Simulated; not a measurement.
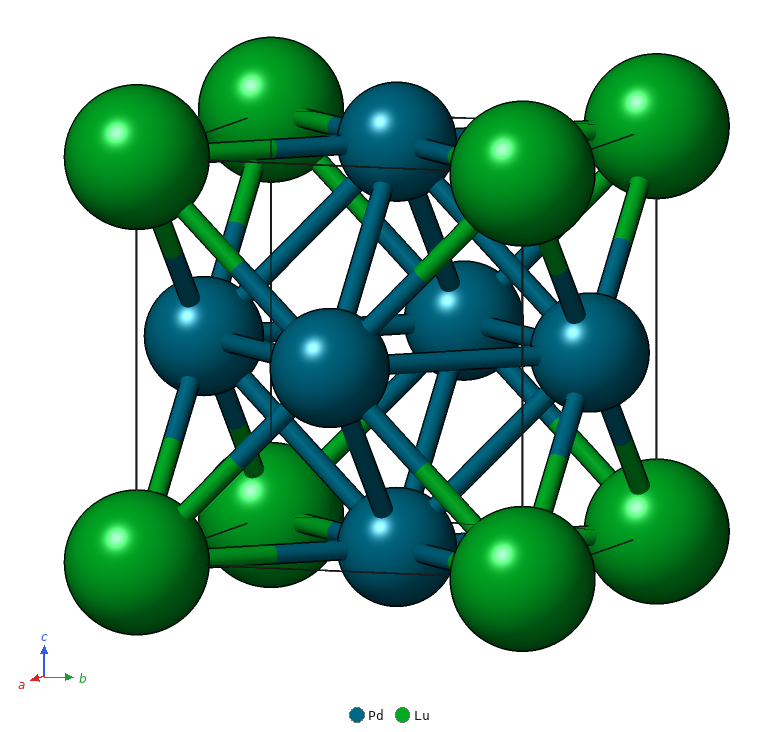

A ball-and-stick picture of a crystal structure, seen slightly off an axis. One conventional unit cell is outlined, and atoms on its boundary appear in each equivalent place. Cell: a = 3.94 Å, b = 3.94 Å, c = 3.94 Å, α = 90.00°, β = 90.00°, γ = 90.00°.

The structure is a generated cell, made by putting these elements into a known structure type (the compound may or may not exist in this form); no relaxation was done. A calculation with the program used it as input.

Q: Explain the picture.

A: The formula is LuPd3. It is primitive cubic, space group Pm-3m (No. 221). Among the common structure types it is Cu₃Au (L1₂) type. Atoms per cell: 4 (1 Lu, 3 Pd). Pd is linked to eight Pd and four Lu in a cuboctahedral arrangement (about 2.8 Å to Pd, 2.8 Å to Lu). About every Lu there are twelve Pd in a cuboctahedral arrangement at about 2.8 Å. The bonds build a three-dimensional framework.

Setup: unnamed code, DFT, PAW plane waves, r2SCAN, spin-orbit; a cutoff energy of 500 eV, k-points on a 9×9×9 grid, Fermi-Dirac smearing of 0.013 eV, no moments seeded, so the run stays non-magnetic, spinor wavefunctions.

Q: Is it conducting or gapped at this level?

A: A metal: bands cross the Fermi level.

Q: State the Bader charges by element.

A: Lu +1.64 e; Pd -0.55 e.

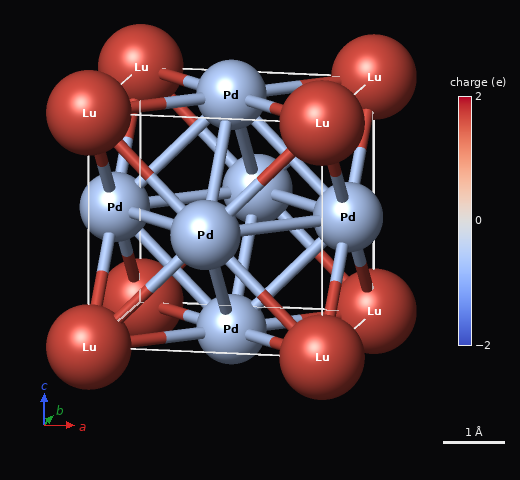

The atoms coloured by those charges. The run's cell of 4 atoms is drawn.

Q: Do the forces and the stress vanish for this geometry?

A: No. All forces vanish to within 0.01 eV/Å. The pressure is 14.0 GPa, so the cell would expand.

Run time: the run behind this (4 atoms in its input) needed 59 s (wall time) on 2 threads (processor not recorded). The program was a development build.
